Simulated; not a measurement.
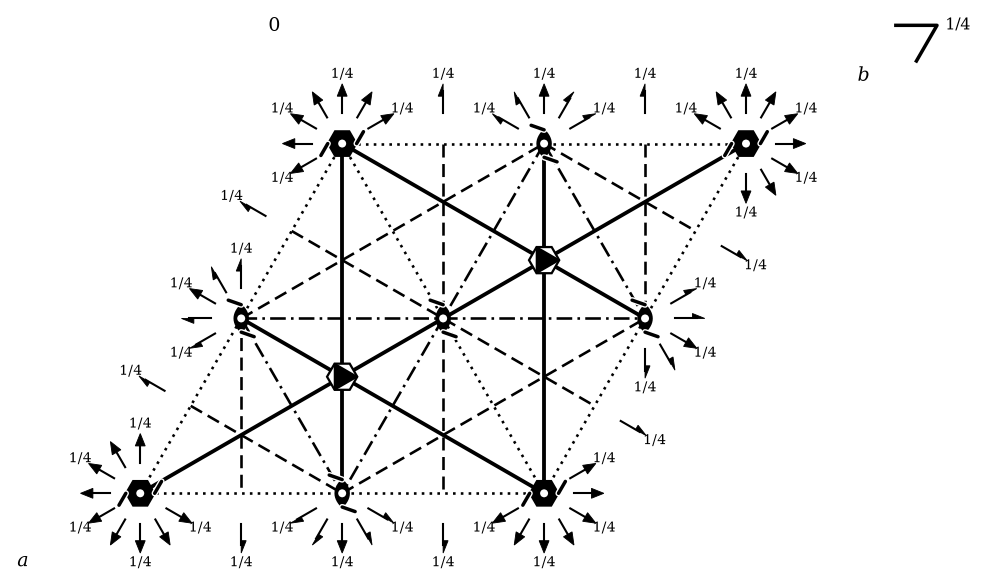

Symmetry elements of a space group, projected down c, computed from the operations of a computed or model structure of composition C.

Symbols follow the International Tables: origin at the upper left, the third axis towards the viewer; heavy, dashed, dotted, dash-dotted and dash-dot-dot lines are mirror, in-plane glide, out-of-plane glide, diagonal (n; with arrows d) and double (e) glide planes seen edge on; arrows at the rim are 2 (full head) and 2₁ (half head) axes in the plane; the corner sign is a plane parallel to the page; fractions are heights. Handed screw axes carry their printed symbol instead of tails.

**Identify the space group.**

P6_3/mmc (No. 194); primitive hexagonal, point group 6/mmm, 24 general positions a cell.

**List the elements shown.**

−6 axes along c at (1/3, 2/3), (2/3, 1/3); 6₃ axes along c at (0, 0); 2₁ axes along c at (0, 1/2), (1/2, 0), (1/2, 1/2); inversion centres at (0, 0), (0, 1/2), (1/2, 0), (1/2, 1/2); mirror planes holding c and [1 2 0] or [2 1 0] or [−1 1 0]; in-plane glide planes holding c and [1 2 0] or [2 1 0] or [−1 1 0]; c glide planes normal to a*, at x = 0; n glide planes normal to a*, at x = 1/2; c glide planes normal to b*, at y = 0; n glide planes normal to b*, at y = 1/2; c glide planes holding c and [1 1 0]; diagonal glide planes holding c and [1 1 0]; a mirror plane normal to c at height 1/4; 2 axes along [1 1 0] at height 0; 2 axes along [1 2 0] at height 1/4; 2 axes along [2 1 0] at height 1/4; 2 axes along [−1 1 0] at height 1/4; 2 axes along a at height 0; 2 axes along b at height 0; 2₁ axes along [1 1 0] at height 0; 2₁ axes along [1 2 0] at height 1/4; 2₁ axes along [2 1 0] at height 1/4; 2₁ axes along [−1 1 0] at height 1/4; 2₁ axes along a at height 0; 2₁ axes along b at height 0. Heights repeat every half period; positions are (a, b) fractions, modulo 1.

Time and hardware: a run of the calculation behind this (4 atoms in its input) took 0.39 s (wall time) on 4 threads (processor not recorded). The program was a development build.
